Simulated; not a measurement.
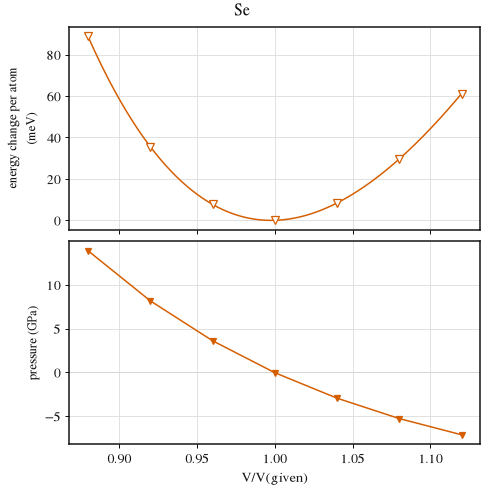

The plot gives the computed energy change per atom and pressure against V/V(given) for Se, space group P6/mmm (No. 191).

Cell as given: a = 4.676 Å, b = 4.676 Å, c = 3.133 Å, α = 90.00°, β = 90.00°, γ = 120.00°; 3 atoms.

Calculation: plane-wave DFT, scalar-relativistic PAW made under PBE with cores redone for the functional, no dispersion; the given relaxed cell is scaled uniformly, energy at zero smearing counts from the unscaled cell, pressure at the given Fermi-Dirac smearing is positive in compression. Level: PBEsol, no spin polarisation.

wave cutoff 420 eV; smearing width 0.1 eV; k mesh 9×9×11.

V(given) is 19.78 Å³/atom.

What equilibrium volume and bulk modulus follow from the curve?

Answer. A third-order Birch–Murnaghan fit gives V0 = 19.73 Å³/atom, B0 = 82.1 GPa and B′ = 4.6.

Read off the course of the pressure.

Answer. It falls from 13.89 GPa at V/V(given) 0.88 to −7.13 GPa at 1.12, and changes sign near 1.00.

The computed values:

```
V/V(given)  energy change per atom (meV)  pressure (GPa)
      0.88                         88.88           13.89
      0.92                         35.64            8.17
      0.96                          7.72            3.61
      1.00                          0.00           -0.04
      1.04                          8.41           -2.95
      1.08                         29.69           -5.28
      1.12                         61.23           -7.13
```

Timing: 7 timed runs behind this (PBEsol equation of state; inputs of 3 atoms) needed 2.9 to 6.2 s of wall time each (median 3.5 s), on 2 threads (processor not recorded). The program was a development build.
